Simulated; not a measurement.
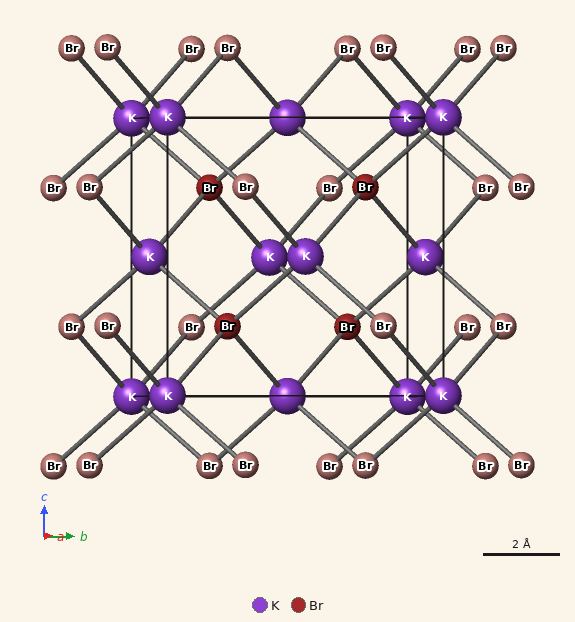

**Figure 1.** The input geometry (ball-and-stick view of the cell 4 times as large as that of the calculation, set on its symmetry axes, seen at an oblique angle; neighbours outside the cell are drawn fainter). Near neighbours in the crystal (not all of them lie inside the picture): K has 4 Br at 3.19 Å; Br has 4 K at 3.19 Å.

## KBr: single-point calculation

The run: single-point calculation of KBr (2 atoms in the cell). Method and program: DFT, PBE, plane waves, PAW, no spin polarisation.

The structure was built on a prototype by a generator. The geometry comes from this level: r2SCAN. It belongs to a series of runs on one base structure; here: scf.occupations = methfessel_paxton 0.05.

What the program printed:
```
scf.n_extra_bands = 4 over 8 filled bands (N_el = 16.0): the run solves 12 bands
Engine: dft, aarch64-unknown-linux-gnu
Pseudopotentials: kind: paw
Pseudopotential: K, paw, valence charge 9, recommended cutoff 420 eV (normal), K.paw
Pseudopotential: Br, paw, valence charge 7, recommended cutoff 420 eV (normal), Br.paw
Functional definition: PBE
  parameter kappa = 0.804
  parameter beta = 0.06672455060314922
  exchange = pbe_x(kappa = kappa, mu = beta*pi^2/3)
  correlation = pbe_c(beta = beta)
Crystal: 2 atoms, lattice volume = 100.348 Å³
Basis set: ecut = 420 eV, 1917 PW (Γ), exchange–correlation on 72×72×72 points (8 copies of the dense FFT grid, shifted against one another)
Bands: 12, of which v1, the nominal top of the filled ones, is band 8 counted from 1 (7 counted from 0)
Symmetry: 24 space group operations
Space group: F-43m (ITA 216), of the structure as read, at distance tolerance 4.6e-5 Å
k-points: 8 of 64 (time reversal used)
Non-local potential: K, projectors of the file, l = 0: 3, l = 1: 2, l = 2: 2
Non-local potential: Br, projectors of the file, l = 0: 2, l = 1: 2, l = 2: 2
PAW form: soft (Blöchl's): semilocal exchange-correlation on the pseudo side does not see the compensation charge
PAW one-centre angular grid: K, 110 points (default); XC on 64 Gauss nodes
PAW one-centre angular grid: Br, 110 points (default); XC on 64 Gauss nodes
Initial density: superposition of atomic densities (neutral atoms: chi_scale 0, normalization atom), corrected by the library's trained network
Initial wavefunctions: pseudopotential atomic-orbital guess
Functional: x = pbe(κ = 0.804, μ = 0.2195149727645171), c = pbe(β = 0.06672455060314922)
SCF iter   1: F=—  HF=-4324.315717 eV  |F-HF|=—  |Δ(HF+E_count)|=         —  Δρ=3.06e-4  dr2=9.71e-5  ethr=1.77e-3  ⟨swp⟩=6.5  Hψ=665  notcnv=0
preconditioner: auto → none  [insulator: Δε(μ)=4.281 eV  Ē_g=14.183 eV  σ=0.050 eV  W_gap=1.00  n_scr=14 (ndim 8)  ℏωp=13.9 eV  f_vac=0.295  D(μ)=0.00/eV (n_scr^D=0)  ε∞_Penn≈2.0]
SCF iter   2: F=—  HF=-4324.315367 eV  |F-HF|=—  |Δ(HF+E_count)|=   3.49e-4  S|Δr|=    0.00e0  Δρ=1.52e-4  dr2=3.10e-5  ethr=6.07e-7  ⟨swp⟩=2.9  Hψ=254  notcnv=0
SCF iter   3: F=—  HF=-4324.315398 eV  |F-HF|=—  |Δ(HF+E_count)|=   3.04e-5  S|Δr|=    0.00e0  Δρ=7.36e-5  dr2=5.22e-6  ethr=1.94e-7  ⟨swp⟩=3.0  Hψ=157  notcnv=0
SCF iter   4: F=—  HF=-4324.315409 eV  |F-HF|=—  |Δ(HF+E_count)|=   1.16e-5  S|Δr|=    0.00e0  Δρ=2.55e-5  dr2=1.02e-6  ethr=3.26e-8  ⟨swp⟩=2.1  Hψ=129  notcnv=0
SCF iter   5: F=-4324.315410 eV  HF=-4324.315409 eV  |F-HF|=1.59e-8  |Δ(HF+E_count)|=   8.46e-8  S|Δr|=    0.00e0  Δρ=3.09e-6  dr2=9.82e-9  ethr=6.25e-10  ⟨swp⟩=5.0  Hψ=531  notcnv=0
SCF 1 converged in 5 iterations: F = -4324.315410 eV  dr2 = 9.82e-9
  greatest PAW one-centre occupation: 0.987 electrons in one spin orbital (limit 2), on the K atom at site 0 (counted from 0), in its partial waves of l = 0
SCF converged after 5 iterations
Stability not checked: this state was not tested for a lower state beside it, because cold or Methfessel-Paxton smearing, or corrected tetrahedra, fill the levels in a way that the test cannot read (fill_not_monotonic; see scf.lower_state_search)
Free energy (F): -4324.315410 eV
Harris-Foulkes:  -4324.315409 eV  (|F-HF|=1.59e-8)
Internal energy: -4324.315410 eV  (E = F + TS)
E sigma→0 (E₀):  -4324.315410 eV
Fermi energy:    1.022634 eV
Step filling:    the computed levels leave a gap of 4.2822 eV = 85.6 smearing widths at the electron count; against every level under it full and every level over it empty, smearing changes F+E_penalty+E_count by +0.00e0 meV and its σ→0 estimate by +0.00e0 meV
--- Per-component energies (eV) ---
  E_band       = -165.662308
  E_kinetic    = 388.060820
  E_local      = -1045.275723  (includes V_loc(G=0)·N_el)
  E_nonlocal   = 82.841958
  E_hartree    = 359.175944
  E_xc         = -400.364897
  E_vxc        = -269.277353  (∫ρ·V_xc dr)
  E_paw        = -3028.382522  (= ΣΔE_a)
  E_vpaw       = -40.363462  (= ΣTr[D̂ρ^β])
  E_aug_tail   = -0.000003  (compensation charges beyond the density's cutoff)
  E_ewald      = -680.370986
  E_smearing   = -0.000000  (= −TS)
  E_closure    = 0.000000  (closes the sum)
  Σ components = -4324.315410   (vs F -4324.315410, Δ=0.00e0)
--- Forces (eV/Å), atoms counted from 1 ---
  atom   1  K      0.00000000    -0.00000000     0.00000000
  atom   2  Br    -0.00000000     0.00000000     0.00000000
  max |Σ_I F_I| component: 1.27e-17 eV/Å
--- Stress (GPa, compression-positive) ---
        0.257694       0.000000      -0.000000
        0.000000       0.257694       0.000000
       -0.000000       0.000000       0.257694
  P = ⅓ Tr σ = 0.2577 GPa (2.577 kbar)
--- Band table (eV; the first three rows and the last of 8) ---
  k-point 0: bands = ["-28.9009", "-12.9936", "-12.3989", "-12.3989", "-12.3989", "-1.1352", "-1.1352", "-1.1352", "3.1630", "7.4911", "7.4911", "8.4744"]
  k-point 1: bands = ["-28.9001", "-13.1045", "-12.4021", "-12.4021", "-12.2757", "-1.3503", "-1.1276", "-1.1276", "4.0440", "7.1314", "7.1314", "7.4892"]
  k-point 2: bands = ["-28.8994", "-13.1883", "-12.4053", "-12.4053", "-12.1801", "-1.5117", "-1.1208", "-1.1208", "5.4098", "5.8591", "7.0842", "7.0842"]
  k-point 7: bands = ["-28.8990", "-13.2317", "-12.4206", "-12.4145", "-12.1084", "-1.3812", "-1.3209", "-1.1445", "5.2111", "6.0768", "7.6632", "7.7022"]
```

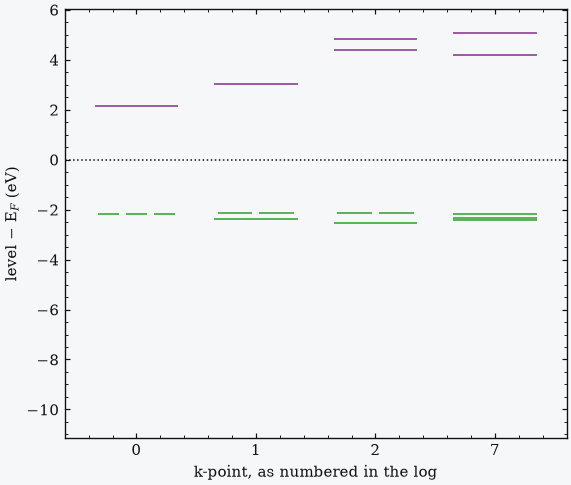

**Figure 2.** Kohn–Sham levels near the Fermi level (dotted) at the few k-points that the log prints; levels within 0.02 eV of each other stand side by side. Among these points the highest filled and lowest empty levels are 4.28 eV apart, which is the gap on the mesh.

This output came from the following input.

Input:
```yaml
crystal:
  lattice:
    - [0.0, 3.6882992926, 3.6882992926]
    - [3.6882992926, 0.0, 3.6882992926]
    - [3.6882992926, 3.6882992926, 0.0]
  atoms:
    - { symbol: K, position: [0.0, 0.0, 0.0] }
    - { symbol: Br, position: [0.25, 0.25, 0.25] }
kpoints:
  mp_grid: { grid: [4, 4, 4] }
hamiltonian:
  xc: pbe
scf:
  occupations: { method: methfessel_paxton, width: 0.05 }
  n_extra_bands: 4
output:
  forces: true
  stress: true
  eigenvalues: true
```

Run as:
```bash
dft run input.yaml --threads 4 --pin off --max-ram 3686MiB --backend cpu --events-out ev --progress --plain --runs-dir out
```

Key numbers:

```csv
quantity,value
outcome,converged
space group (tolerance 0.01 Å),F-43m (216)
electrons treated,16
free energy,−4324.3154 eV
Fermi energy,1.023 eV
gap on the k-point mesh,4.28 eV
pressure,0.26 GPa
largest force (length of the vector),under 0.001 eV/Å
hardware,"4 threads of Arm Neoverse N1, 98 GiB of memory available, shared host"
wall time,0.76 s (CPU time 2 s)
peak memory,0.32 GiB
```

Settings noted for this run: scf.occupations = methfessel_paxton 0.05.
